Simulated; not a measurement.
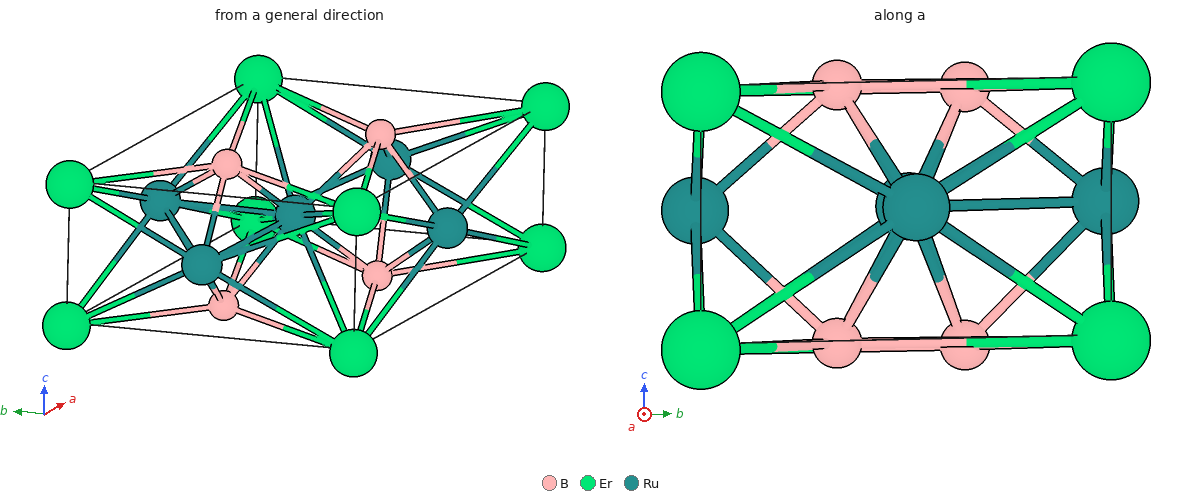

View from a general direction and along the a axis, drawn as a ball-and-stick model. The wireframe shows the unit cell.

Cell parameters: a = 5.55 Å, b = 5.50 Å, c = 2.98 Å, α = 89.82°, β = 88.12°, γ = 120.51°.

Sticks mark B–Er up to 3.55 Å, B–Ru up to 2.61 Å, Er–Ru up to 3.36 Å, Ru–Ru up to 2.69 Å (cut-off distances).

Which compound is drawn?

ErB₂Ru₃. The cell holds 1 Er, 2 B, 3 Ru, counting shared atoms by their share.

Which ideal structure underlies this cell?

It is a distorted form of a primitive hexagonal structure, space group P6/mmm (No. 191) within 0.60 Å: CeCo₃B₂ type.

Where the cell comes from: a known structure type with the cell strained and the atoms shaken on purpose. No relaxation was applied. It was run through an electronic-structure code as a DFT input.

At this level of theory the cell isn't at rest (compressed, at 8 GPa), so its distances can differ from those at equilibrium, the more so the softer the solid.

Cost: the run behind this (6 atoms in its input) took 5.5 min of wall time on one thread (processor not recorded). The program was a development build.
